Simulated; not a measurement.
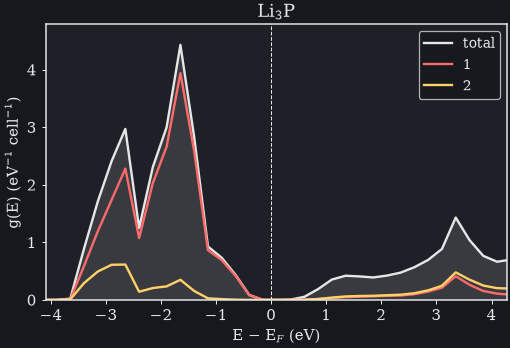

Density of states. Energies are counted from the Fermi level. The partial curves are projected on Löwdin-orthogonalised atomic shells; they sum to less than the total at higher energies, where shells without a projector contribute.

Structure: Li$_{3}$P, space group P6/mmm, 4 atoms in the cell, a structure borrowed from another compound.

Method: DFT with r2SCAN, PAW plane waves, no spin polarisation, 8×8×6 k mesh, Fermi-Dirac smearing of 0.022 eV.

The numbered curves are projections. Which is which? The candidates: Li, P.

1 is P; 2 is Li.

Is there a gap at the Fermi level, and how wide?

There is a gap; over the k points computed it is 0.56 eV.

The structure was built from a prototype or by substitution, so it need not be a known phase. The cell is at 23 GPa in this functional.

Timing: the run behind this (4 atoms in its input) took 38 s of wall time on one thread (processor not recorded). The program was a development build.
